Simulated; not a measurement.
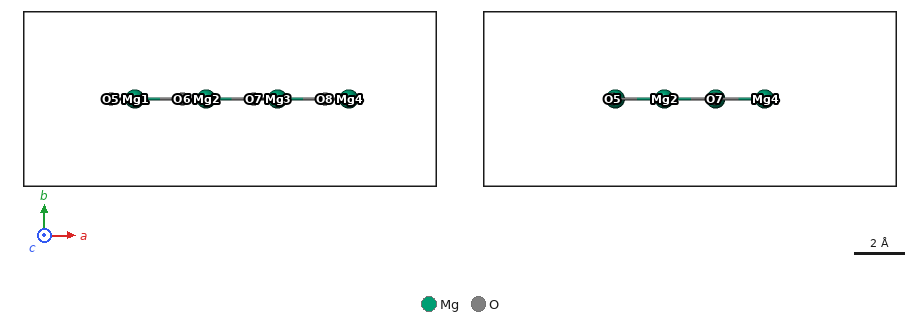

Two geometries of a wire of composition MgO, drawn at one scale. One is the start of a relaxation, the other its converged end. Style: ball-and-stick. Shown: the 2 repeat of the cell, with the vacuum cut short, along the c axis.

Computed with DFT PBE, scalar-relativistic, plane waves, PAW. Set-up: plane-wave cutoff 420 eV; k-point mesh 1 × 1 × 16; occupations gaussian; smearing width 0.05 eV; collinear spin; cell relaxed at fixed a, b, alpha, beta, gamma; force threshold 0.02 eV/Å; at most 45 steps.

> Which geometry has the lower energy?

The right one is the relaxed one. Case: zigzag ribbon, 4 formula units a period, edge spins parallel. Over 16 accepted moves (18 points after the start) the energy falls by 2.191 eV per cell of the calculation. The largest force component goes from 0.96 to 0.0027 eV/Å. At 2 points the geometry stayed and the basis and grid were re-selected for the new cell (energy shift of 0.203 eV per cell of the calculation at most each time). Mg4 moves most relative to the layer's centre: 1.77 Å. Largest moves by element: Mg 1.77 Å, O 1.68 Å. Along the periodic axis the drawn cell goes c 6.603 → 7.699 Å (+16.6 %). Near-neighbour distances that change, for instance: Mg4–O7 3.812 → 1.989 Å, Mg3–O6 3.812 → 2.034 Å, Mg2–O5 3.812 → 2.061 Å, Mg1–Mg2 3.302 → 2.750 Å. New near contacts form, among them: Mg2–O5 (3.81 → 2.06 Å), Mg3–O6 (3.81 → 2.03 Å), Mg4–O7 (3.81 → 1.99 Å). Among the angles between lasting bonds that change: O7–Mg3–O7 120.0° → 178.5°, Mg3–O7–Mg3 120.0° → 178.5°, O8–Mg4–O8 120.0° → 174.2°. The program noted that the starting moments weren't kept. Cost: 7.9 min on 4 threads of Arm Neoverse V1, on a shared host, peak memory 1.2 GiB.
